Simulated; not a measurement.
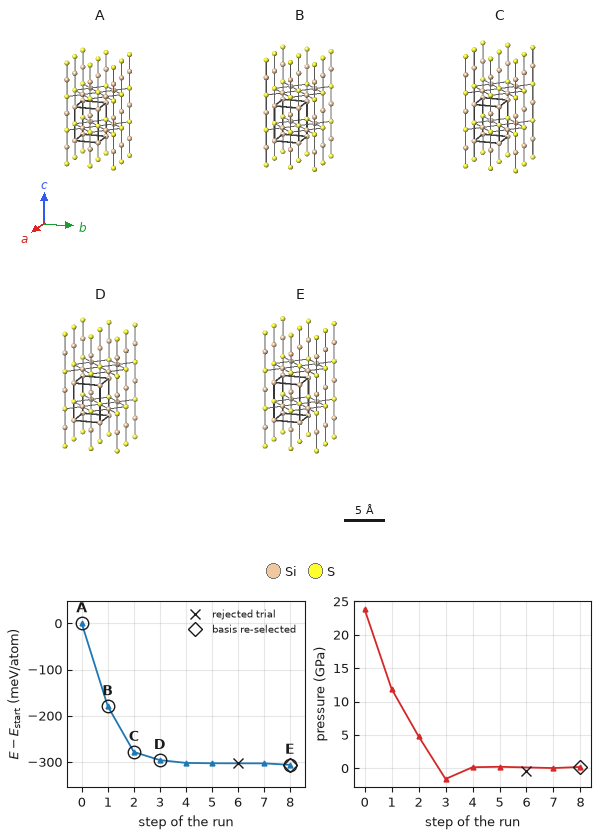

Frames of a relaxation of crystalline Si2S (a generated structure, set up in P4/mmm) (coarse preliminary run), marked on the history of the run. The picture is a ball-and-stick view of the cell of the calculation, repeated 2 × 2 × 2 with one cell outlined, seen slightly off an axis.

These are results of an electronic-structure code, DFT PBE, scalar-relativistic, plane waves, PAW, not measurements.

The input:
```yaml
crystal:
  lattice:
    - [3.1506265, 0.0, 0.0]
    - [0.0, 3.1506265, 0.0]
    - [0.0, 0.0, 4.45565873]
  atoms:
    - { symbol: Si, position: [0.0, 0.0, 0.0] }
    - { symbol: Si, position: [0.5, 0.5, 0.5] }
    - { symbol: S, position: [0.0, 0.0, 0.5] }
basis:
  ecutwfc: 420
kpoints:
  mp_grid: { grid: [6, 6, 4] }
hamiltonian:
  xc: pbe
scf:
  occupations: { method: gaussian, width: 0.1 }
  lower_state_search: "off"
output:
  forces: true
  stress: true
  eigenvalues: true
relax:
  adjacent_minimum: "off"
  f_tol: 0.04
  max_steps: 70
  cell: { stress_tol: 0.4 }
```

Run as
```bash
dft run input.yaml --threads 1 --pin off --max-ram 2048MiB --backend cpu --events-out ev --progress --plain --runs-dir out
```

### Describe the path.

No atom moves by more than 0.005 Å relative to the cell. Cell: a = b 3.151 → 3.467 Å (+10.0 %), c 4.456 → 5.011 Å (+12.5 %). Volume +36.2 %. Near-neighbour distances that change, for instance: Si1–S3 2.228 → 2.506 Å, Si2–S3 2.228 → 2.452 Å. The space group stays P4/mmm (No. 123). Over 6 accepted moves (8 points after the start) the energy falls by 306 meV per atom. All forces vanish by symmetry, so only the cell relaxes. The pressure goes from 23.84 to 0.20 GPa. The line search rejected the trial step at point 6 of the run, counted from 0. The SCF was repeated once at an unchanged geometry on a basis and grid sized afresh for the cell, which shifted the energy by 3.2 meV per atom at most. Cost: 11 s on 1 thread of Arm Neoverse V1 (shared host), peak memory 0.31 GiB. Energy changes below include the shifts from bases selected anew. From step 0 to 1: volume +11.3 %, energy −179 meV per atom. From step 1 to 2: volume +11.7 %, energy −98.8 meV per atom. From step 2 to 3: volume +11.9 %, energy −17.6 meV per atom. From step 3 to 8: volume −2.1 %, energy −10.2 meV per atom.
